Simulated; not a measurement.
**Rh: geometry relaxation**

- system: Rh (Fm-3m, 1 atom in the cell)
- method: DFT, PBE, PAW with the program's default frozen-core files, scalar-relativistic, no spin polarisation

The structure was built on a prototype by a generator; it need not be a known phase. It belongs to a series of runs on one base structure; here: cell relaxed at zero pressure. Figures and captions count atoms from 1; the log counts them from 0 in places.

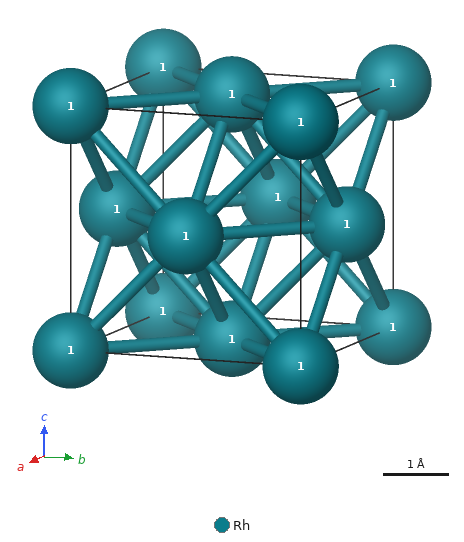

Fig. 1: The starting structure (ball-and-stick view of the cell 4 times as large as that of the calculation, set on its symmetry axes, seen slightly off an axis; atoms are numbered from 1 in the order of the input). An atom can appear more than once, as a periodic image. Near neighbours in the periodic cell (some may lie outside the picture): Rh has 12 Rh at 2.71 Å.

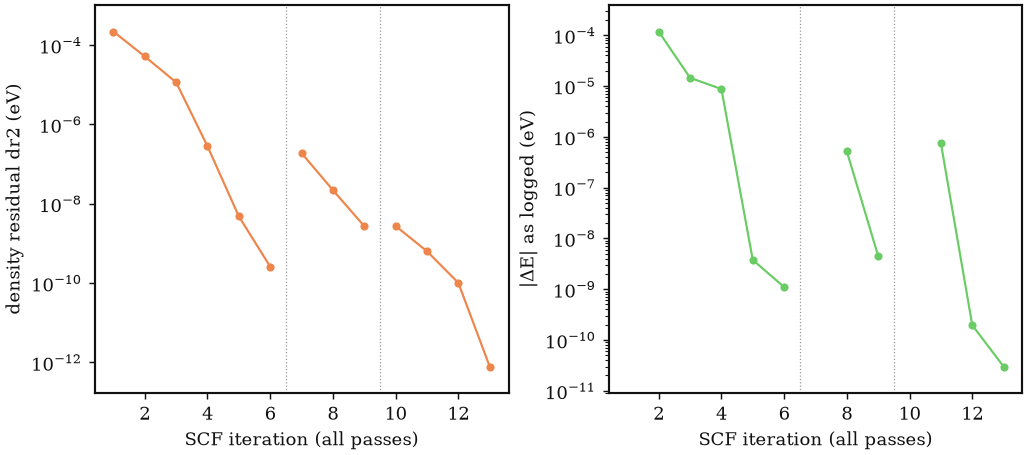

Fig. 2: Convergence of the self-consistent field: density residual dr2 and size of the energy change against the SCF iteration. The dotted lines part the SCF passes of the relaxation: geometry steps, rejected trials and re-solves on a re-selected basis. The passes take 6, 3 and 4 iterations.

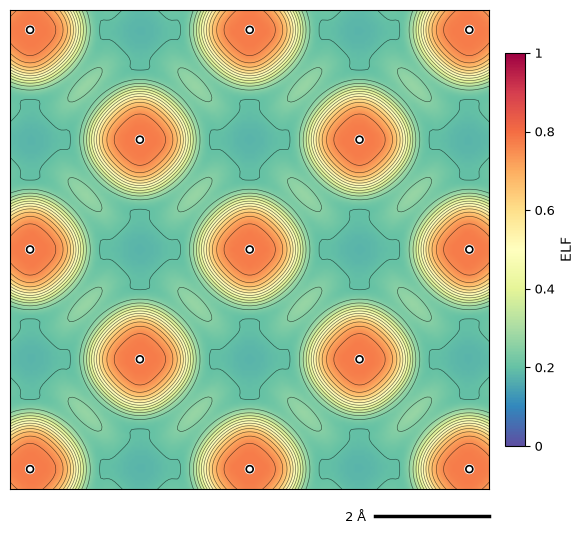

Fig. 3: Electron localisation function on the (010) plane of the conventional cell. Circles mark the nuclei in the plane (Rh). Rh–Rh (2.71 Å): the ELF is about 0.25 at the midpoint (no localised pair between them). The strong features right at Rh lie inside the PAW spheres (semicore, d or f shells) and say nothing about bonding. The fields are those of the smooth PAW valence density.

These pictures come from the run below.

Input:
```yaml
crystal:
  lattice:
    - [0.0, 1.9152057761, 1.9152057761]
    - [1.9152057761, 0.0, 1.9152057761]
    - [1.9152057761, 1.9152057761, 0.0]
  atoms:
    - { symbol: Rh, position: [0.0, 0.0, 0.0] }
kpoints:
  mp_grid: { grid: [18, 18, 18] }
scf:
  occupations: { method: fermi_dirac, width: 0.05 }
hamiltonian:
  xc: pbe
  pseudopotentials: { kind: paw }
output:
  forces: true
  stress: true
  write_density: true
  write_potential: true
  elf: true
  volumetric_format: npy
relax:
  f_tol: 0.005
  max_steps: 40
  cell: {}
```

Command:
```bash
dft run input.yaml --threads 1 --pin off --max-ram 3584MiB --backend cpu --events-out ev --progress --plain --runs-dir out
```

The program's output:
```
Engine: dft, aarch64-unknown-linux-gnu
Pseudopotentials: kind: paw
Pseudopotential: Rh, paw, valence charge 17, recommended cutoff 420 eV (normal), Rh.paw
Functional definition: PBE
  parameter kappa = 0.804
  parameter beta = 0.06672455060314922
  exchange = pbe_x(kappa = kappa, mu = beta*pi^2/3)
  correlation = pbe_c(beta = beta)
Crystal: 1 atoms, lattice volume = 14.050 Å³
Basis set: ecut = 420 eV, 283 PW (Γ), exchange–correlation on 40×40×40 points (8 copies of the dense FFT grid, shifted against one another)
Bands: 13, of which v1, the nominal top of the filled ones, is band 9 counted from 1 (8 counted from 0)
Symmetry: 48 space group operations
Space group: Fm-3m (ITA 225), of the structure as read, at distance tolerance 2.4e-5 Å
k-points: 195 of 5832
Non-local potential: Rh, projectors of the file, l = 0: 3, l = 1: 2, l = 2: 2, l = 3: 1
PAW form: soft (Blöchl's): semilocal exchange-correlation on the pseudo side does not see the compensation charge
PAW one-centre angular grid: Rh, 590 points (default); XC on 64 Gauss nodes
Initial density: superposition of atomic densities (neutral atoms: chi_scale 0, normalization atom), corrected by the library's trained network
Initial wavefunctions: pseudopotential atomic-orbital guess
Functional: x = pbe(κ = 0.804, μ = 0.2195149727645171), c = pbe(β = 0.06672455060314922)
SCF iter   1: F=—  HF=-6402.894284 eV  |F-HF|=—  |Δ(HF+E_count)|=         —  Δρ=2.63e-3  dr2=2.19e-4  ethr=1.77e-3  ⟨swp⟩=5.1  Hψ=14128  notcnv=0
preconditioner: auto → none  [metal: Δε(μ)=0.004 eV  Ē_g=13.769 eV  σ=0.050 eV  W_gap=0.02  n_scr=0 (ndim 8)  ℏωp=29.7 eV  f_vac=0.000  D(μ)=1.41/eV (n_scr^D=14)]
SCF iter   2: F=—  HF=-6402.894401 eV  |F-HF|=—  |Δ(HF+E_count)|=   1.18e-4  Δρ=1.37e-3  dr2=5.17e-5  ethr=1.29e-6  ⟨swp⟩=2.8  Hψ=5938  notcnv=0
SCF iter   3: F=—  HF=-6402.894416 eV  |F-HF|=—  |Δ(HF+E_count)|=   1.45e-5  Δρ=6.27e-4  dr2=1.15e-5  ethr=3.04e-7  ⟨swp⟩=2.0  Hψ=3437  notcnv=0
SCF iter   4: F=—  HF=-6402.894425 eV  |F-HF|=—  |Δ(HF+E_count)|=   8.72e-6  Δρ=6.46e-5  dr2=2.81e-7  ethr=6.79e-8  ⟨swp⟩=2.6  Hψ=3922  notcnv=0
iter 5 did not close the SCF: its close was put off for the readings that it lacked (scf_convergence_deferred on its scf_iter line)
SCF iter   5: F=-6402.894425 eV  HF=-6402.894425 eV  |F-HF|=1.84e-9  |Δ(HF+E_count)|=   3.77e-9  Δρ=1.05e-5  dr2=4.78e-9  ethr=1.65e-9  ⟨swp⟩=2.1  Hψ=3707  notcnv=0
SCF iter   6: F=-6402.894425 eV  HF=-6402.894425 eV  |F-HF|=1.46e-10  |Δ(HF+E_count)|=   1.10e-9  Δρ=1.82e-6  dr2=2.59e-10  ethr=2.81e-11  ⟨swp⟩=4.6  Hψ=12207  notcnv=0
SCF 1 converged in 6 iterations: F = -6402.894425 eV  dr2 = 2.59e-10
  greatest PAW one-centre occupation: 1.000 electrons in one spin orbital (limit 2), on the Rh atom at site 0 (counted from 0), in its partial waves of l = 0
relax step   1: F+E_penalty+E_count = -6402.89442456 eV  Δ(F+E_penalty+E_count) = +0.000e0 eV  max|allowed force component| = 0.000e0 eV/Å  Δτ_max = 0.0000 Å  P = -0.052 GPa  Ω = 14.050 Å³  (6 SCF iters, dr2 threshold 1.00e-7 eV, accepted)
Crystal: 1 atoms, lattice volume = 14.045 Å³
Initial density: handed on by an earlier stage of this run
Initial wavefunctions: those handed on with the density
iter 1 solved again at ethr=1.06e-9 eV; its pass at ethr=3.10e-3 eV (dr2=1.80e-7 eV) is discarded
SCF iter   1: F=—  HF=-6402.894429 eV  |F-HF|=—  |Δ(HF+E_count)|=         —  Δρ=3.82e-5  dr2=1.89e-7  ethr=1.06e-9  ⟨swp⟩=2.0  Hψ=16742  notcnv=0
preconditioner: auto → none  [metal: Δε(μ)=0.003 eV  Ē_g=13.772 eV  σ=0.050 eV  W_gap=0.01  n_scr=0 (ndim 8)  ℏωp=29.7 eV  f_vac=0.000  D(μ)=1.41/eV (n_scr^D=14)]
SCF iter   2: F=—  HF=-6402.894428 eV  |F-HF|=—  |Δ(HF+E_count)|=   5.15e-7  Δρ=1.87e-5  dr2=2.20e-8  ethr=1.06e-9  ⟨swp⟩=2.3  Hψ=3676  notcnv=0
SCF iter   3: F=-6402.894428 eV  HF=-6402.894428 eV  |F-HF|=5.55e-10  |Δ(HF+E_count)|=   4.50e-9  Δρ=7.56e-6  dr2=2.71e-9  ethr=4.01e-11  ⟨swp⟩=6.3  Hψ=11208  notcnv=0
SCF 2 converged in 3 iterations: F = -6402.894428 eV  dr2 = 2.71e-9
relax step   2: F+E_penalty+E_count = -6402.89442831 eV  Δ(F+E_penalty+E_count) = -3.748e-6 eV  max|allowed force component| = 0.000e0 eV/Å  Δτ_max = 0.0000 Å  P = +0.044 GPa  Ω = 14.045 Å³  energy of the carried Pulay correction = +3.618e-6 eV  (3 SCF iters, dr2 threshold 6.81e-9 eV, accepted)
Initial wavefunctions: pseudopotential atomic-orbital guess (no wavefunctions were taken with the density)
iter 1 solved again at ethr=1.78e-8 eV; its pass at ethr=3.10e-3 eV (dr2=3.03e-6 eV) is discarded
SCF iter   1: F=—  HF=-6402.894427 eV  |F-HF|=—  |Δ(HF+E_count)|=         —  Δρ=7.59e-6  dr2=2.74e-9  ethr=1.78e-8  ⟨swp⟩=3.0  Hψ=21081  notcnv=0
SCF iter   2: F=—  HF=-6402.894426 eV  |F-HF|=—  |Δ(HF+E_count)|=   7.44e-7  Δρ=3.82e-6  dr2=6.33e-10  ethr=1.61e-11  ⟨swp⟩=2.0  Hψ=4044  notcnv=0
SCF iter   3: F=—  HF=-6402.894426 eV  |F-HF|=—  |Δ(HF+E_count)|=  1.95e-10  Δρ=9.54e-7  dr2=1.01e-10  ethr=3.72e-12  ⟨swp⟩=2.7  Hψ=4387  notcnv=0
SCF iter   4: F=-6402.894426 eV  HF=-6402.894426 eV  |F-HF|=2.73e-12  |Δ(HF+E_count)|=  3.00e-11  Δρ=1.49e-7  dr2=7.84e-13  ethr=1.00e-12  ⟨swp⟩=3.5  Hψ=10579  notcnv=0
SCF 3 converged in 4 iterations: F = -6402.894426 eV  dr2 = 7.84e-13
relax step   3: F+E_penalty+E_count = -6402.89442643 eV  Δ(F+E_penalty+E_count) = +1.878e-6 eV  max|allowed force component| = 0.000e0 eV/Å  Δτ_max = 0.0000 Å  P = +0.044 GPa  Ω = 14.045 Å³  stress off target by 4.43e-2 GPa  SCF on the basis re-selected at this cell (its energy is not comparable with the rows above)  (4 SCF iters)
basis re-selected at this cell: Δ(F+E_penalty+E_count) = +1.878e-6 eV, ΔP = -0.000 GPa vs the last step (what re-selecting the basis moved, of the pressure what is left beyond the Pulay correction that the steps carried, after the strain that the cell walked since its last selection, with what the two solves' SCF thresholds leave and, on support functions, any second-order correction that the steps lacked; it is no measure of the basis error at this ecutwfc). This SCF's stress stands 4.43e-2 GPa from its target on what of the cell is left free (relax.cell.stress_tol is 5.00e-2 GPa) and its largest allowed force component is 0.00e0 eV/Å (relax.f_tol is 5.00e-3 eV/Å): within both
SCF converged after 4 iterations
Free energy (F): -6402.894426 eV
Harris-Foulkes:  -6402.894426 eV  (|F-HF|=2.73e-12)
Internal energy: -6402.882937 eV  (E = F + TS)
E sigma→0 (E₀):  -6402.888682 eV
Entropy (-TS):   -0.011490 eV (-11.490 meV/atom)
Fermi energy:    21.789258 eV
--- Per-component energies (eV) ---
  E_band       = -94.202216
  E_kinetic    = 572.786956
  E_local      = -1589.240008  (includes V_loc(G=0)·N_el)
  E_nonlocal   = 354.509490
  E_hartree    = 558.559479
  E_xc         = -221.765657
  E_vxc        = -278.388227  (∫ρ·V_xc dr)
  E_paw        = -3586.842020  (= ΣΔE_a)
  E_vpaw       = -270.990256  (= ΣTr[D̂ρ^β])
  E_aug_tail   = 0.000884  (compensation charges beyond the density's cutoff)
  E_ewald      = -2490.892061
  E_smearing   = -0.011490  (= −TS)
  E_closure    = -0.000000  (closes the sum)
  Σ components = -6402.894426   (vs F -6402.894426, Δ=0.00e0)
--- Forces (eV/Å), atoms counted from 1 ---
  atom   1  Rh    -0.00000000     0.00000000    -0.00000000
  max |Σ_I F_I| component: 4.11e-32 eV/Å
--- Stress (GPa, compression-positive) ---
        0.044331      -0.000000      -0.000000
       -0.000000       0.044331      -0.000000
       -0.000000       0.000000       0.044331
  P = ⅓ Tr σ = 0.0443 GPa (0.443 kbar)
--- Band table (eV; the first three rows and the last of 195) ---
  k-point 0: bands = ["-57.0338", "-24.5282", "-24.5282", "-24.5282", "13.9790", "18.8038", "18.8038", "18.8038", "20.8202", "20.8202", "37.6084", "42.8304", "42.8304"]
  k-point 1: bands = ["-57.0308", "-24.5494", "-24.5311", "-24.5311", "14.1011", "18.7506", "18.8514", "18.8514", "20.7940", "20.7940", "37.7796", "42.1750", "43.0038"]
  k-point 2: bands = ["-57.0219", "-24.6102", "-24.5394", "-24.5394", "14.4521", "18.6171", "18.9758", "18.9758", "20.7378", "20.7378", "38.2353", "40.7866", "43.5085"]
  k-point 194: bands = ["-56.8969", "-25.0106", "-24.9427", "-24.7856", "16.8717", "17.6770", "18.5690", "20.6911", "22.7379", "30.4955", "31.9680", "32.8411", "34.2435"]
--- Relaxed structure (2 steps of the walk, 2 accepted, 1 SCFs on fresh bases) ---
  F+E_penalty+E_count = -6402.89442643 eV   max|allowed force component| = 0.000e0 eV/Å   (the final SCF, on the basis selected at the relaxed cell)
  cell:  # Å, volume = 14.0447 Å³
    - [3.821529024671693e-35, 1.9149657824147825, 1.9149657824147825]
    - [1.9149657824147825, -4.458450528783641e-35, 1.9149657824147825]
    - [1.9149657824147825, 1.9149657824147825, 1.9107645123358462e-35]
  atoms:
    - { symbol: Rh, position: [0.0, 0.0, 0.0] }
```

File v_z.tsv:
```
# z_ang	v_es[eV]	v_tot[eV]
# format = dft-planar-average/11
# xc	pbe
# density_cutoff_ev	1680
# datasets	Rh=:simpson_from_first_knot:soft
# lattice	0.000000000	1.914965782	1.914965782
# lattice	1.914965782	-0.000000000	1.914965782
# lattice	1.914965782	1.914965782	0.000000000
# sites	1
# site	45	0.000000000	0.000000000	0.000000000
0.000000	-4.063538e0	-2.076117e1
0.135409	-3.424642e0	-1.997992e1
0.270817	-1.563037e0	-1.770356e1
0.406226	1.363528e0	-1.412013e1
0.541634	5.101460e0	-9.537190e0
0.677043	9.279318e0	-4.407468e0
0.812451	1.340742e1	6.838964e-1
0.947860	1.695128e1	5.090605e0
1.083268	1.948550e1	8.285637e0
1.218677	2.085803e1	1.006738e1
1.354085	2.125215e1	1.060081e1
1.489494	2.085803e1	1.006738e1
1.624902	1.948550e1	8.285637e0
1.760311	1.695128e1	5.090605e0
1.895719	1.340742e1	6.838964e-1
2.031128	9.279318e0	-4.407468e0
2.166536	5.101460e0	-9.537190e0
2.301945	1.363528e0	-1.412013e1
2.437354	-1.563037e0	-1.770356e1
2.572762	-3.424642e0	-1.997992e1
```

Trajectory as extended XYZ (Å, eV, eV/Å), 3 frames, from step=1 to step=3:
```
1
Lattice="0.0000 1.9152 1.9152 1.9152 0.0000 1.9152 1.9152 1.9152 0.0000" Properties=species:S:1:pos:R:3:forces:R:3 step=1 energy=-6402.89443 pressure_GPa=-0.05
Rh    0.0000    0.0000    0.0000    0.0000   0.0000   0.0000
1
Lattice="0.0000 1.9150 1.9150 1.9150 0.0000 1.9150 1.9150 1.9150 0.0000" Properties=species:S:1:pos:R:3:forces:R:3 step=2 energy=-6402.89443 pressure_GPa=0.04
Rh    0.0000    0.0000    0.0000    0.0000   0.0000   0.0000
1
Lattice="0.0000 1.9150 1.9150 1.9150 0.0000 1.9150 1.9150 1.9150 0.0000" Properties=species:S:1:pos:R:3:forces:R:3 step=3 energy=-6402.89443 pressure_GPa=0.04
Rh    0.0000    0.0000    0.0000    0.0000   0.0000   0.0000
```

Summary:

- outcome: converged
- space group (tolerance 0.01 Å): Fm-3m (225)
- electrons treated: 17
- free energy: −6402.8944 eV
- Fermi energy: 21.789 eV
- pressure: 0.04 GPa
- final volume: 14.04 Å³
- largest force (length of the vector) at the end: under 0.001 eV/Å
- final cell: a = 2.708 Å, b = 2.708 Å, c = 2.708 Å, α = 60.00°, β = 60.00°, γ = 60.00°
- hardware: 1 thread of Arm Neoverse V1, 24 GiB of memory available, shared host
- wall time: 6.1 s
- peak memory: 0.31 GiB
